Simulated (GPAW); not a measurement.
**Single-point calculation of LiLaO2**

- system: LiLaO2 (R-3m, 4 atoms in the cell)
- method: GLLB-SC model potential, plane waves, PAW (GPAW 26.7.0)

The structure was built on a prototype by a generator; it need not be a known phase. The run did not end well. The geometry comes from this level: r2SCAN.

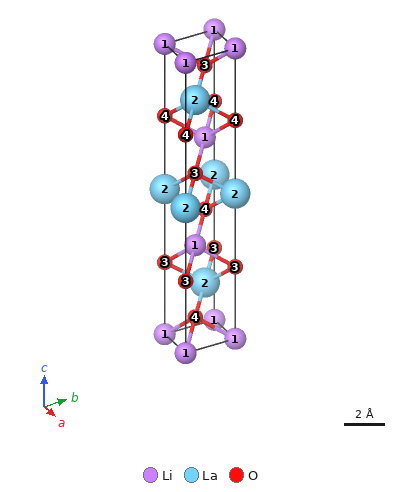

The structure (ball-and-stick view of the cell 3 times as large as that of the calculation, set on its symmetry axes, seen slightly off an axis; atoms are numbered from 1 in the order of the input). Near neighbours in the crystal (not all of them lie inside the picture): Li has 6 O at 2.46 Å; La has 6 O at 2.43 Å; O has 3 La at 2.43 Å and 3 Li at 2.46 Å.

What the run reported

| quantity | value |
| --- | --- |
| outcome | ended with an error |
| space group (tolerance 0.01 Å) | R-3m (166) |
| hardware | 1 thread of Arm Neoverse V1, 24 GiB of memory available, shared host |
| wall time | 0.85 s |
| peak memory | 0.1 GiB |

The run ended with an error.

Input file
```python
import json
from ase import Atoms
from gpaw import GPAW, PW, FermiDirac

atoms = Atoms(['Li', 'La', 'O', 'O'],
              cell=[[1.8155161, 1.04818871, 5.03883027], [-1.8155161, 1.04818871, 5.03883027], [0.0, -2.09637741, 5.03883027]],
              scaled_positions=[[1.0, 0.0, 0.0], [0.5, 0.5, 0.5], [0.247638685, 0.247638685, 0.247638685], [0.752361315, 0.752361315, 0.752361315]],
              pbc=True)
calc = GPAW(mode=PW(400), xc='GLLBSC', kpts={'size': (6, 6, 6), 'gamma': True},
            occupations=FermiDirac(0.02), maxiter=100, legacy_gpaw=True, txt='gpaw.txt')
atoms.calc = calc
res = {'energy': atoms.get_potential_energy(force_consistent=True)}
res['electrons'] = calc.get_number_of_electrons()
res['k'] = calc.get_ibz_k_points().tolist()
res['levels'] = [calc.get_eigenvalues(kpt=i).tolist() for i in range(len(res['k']))]
points = [[0.0, 0.0, 0.0], [0.5, 0.5, 0.5], [0.804485, 0.195515, 0.5], [0.5, -0.195515, 0.195515], [0.5, 0.0, 0.0], [0.347758, -0.347758, 0.0], [0.652242, 0.0, 0.347758], [0.5, 0.0, 0.5], [0.0, 0.0, 0.5], [0.0, 0.5, 0.5], [0.25, -0.375, -0.375]]
bands = calc.fixed_density(kpts=points, symmetry='off', nbands=round(res['electrons']) // 2 + 6, convergence={'bands': -2}, txt='bands.txt')
res['points'] = [bands.get_eigenvalues(kpt=i).tolist() for i in range(len(points))]
homo, lumo = bands.get_homo_lumo()
potential = calc.hamiltonian.xc.response.calculate_discontinuity_potential(homo, lumo)
res['discontinuity'] = bands.hamiltonian.xc.response.calculate_discontinuity(potential)
json.dump(res, open('results.json', 'w'))
print('free energy (eV):', round(res['energy'], 5))
```

Command:
```bash
python run.py
```

The program's output
```
___ ___ ___ _ _ _
 |   |   |_  | | | |
 | | | | | . | | | |
 |__ |  _|___|_____|  26.7.0
 |___|_|

OpenMP: False

Versions:

Paths:

Git-hashes:

OMP_NUM_THREADS: 1

Input parameters:
  kpts: {gamma: True,
         size: (6, 6, 6)}
  maxiter: 100
  mode: {ecut: 400.0,
         name: pw}
  occupations: {fixmagmom: False,
                name: fermi-dirac,
                width: 0.02}
  xc: GLLBSC

System changes: positions, numbers, cell, pbc, initial_charges, initial_magmoms

Initialize ...

Memory usage: 102.01 MiB

for details.
```
